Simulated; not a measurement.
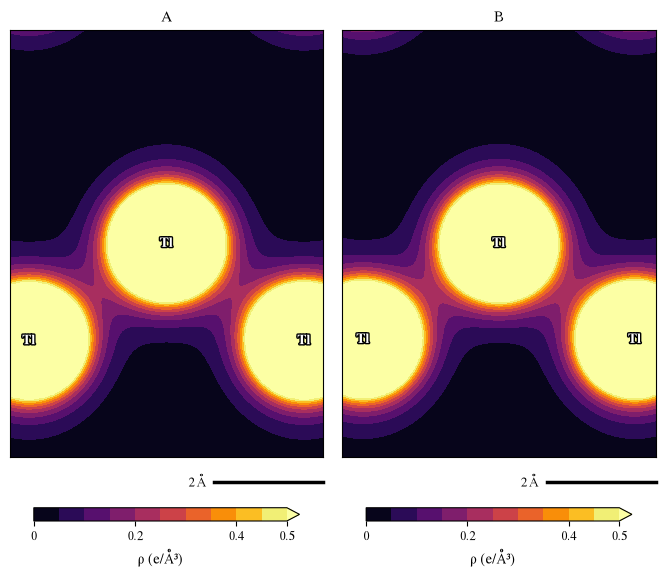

Tl. The valence electron density of two cells that differ in size, on the (101̄) plane of each (indices in the axes of the calculation cell), at one length scale and on one colour scale: A has 45.4 Å³ an atom and B 43.7.

The calculation used an electronic-structure code, DFT, r2SCAN, plane waves (500 eV) with PAW, scalar-relativistic.

The larger cell:

```xyz
2
Lattice="0.0000 3.5676 3.5676 3.5676 0.0000 3.5676 3.5676 3.5676 0.0000" Properties=species:S:1:pos:R:3 pbc="T T T"
Tl    0.8919    0.8919    0.8919
Tl    6.2432    6.2432    6.2432
```

The smaller cell: a = 4.982 Å, b = 4.982 Å, c = 4.982 Å, α = 60.00°, β = 60.00°, γ = 60.00°.

> What does the compression do to the bonding and the properties?

From the larger cell to the smaller, the shortest Tl–Tl contact goes from 3.09 to 3.05 Å, and the density at its midpoint from 0.2 to 0.22 e/Å³; the pressure goes from −1.1 to −0.6 GPa.

Timing: two timed runs behind this (r2SCAN equation of state; inputs of 2 atoms) took 15 s of wall time each, on one thread of Intel Xeon Platinum 8259CL (Skylake/Cascade Lake). The hosts were shared, so the times are rough. The program was a development build.
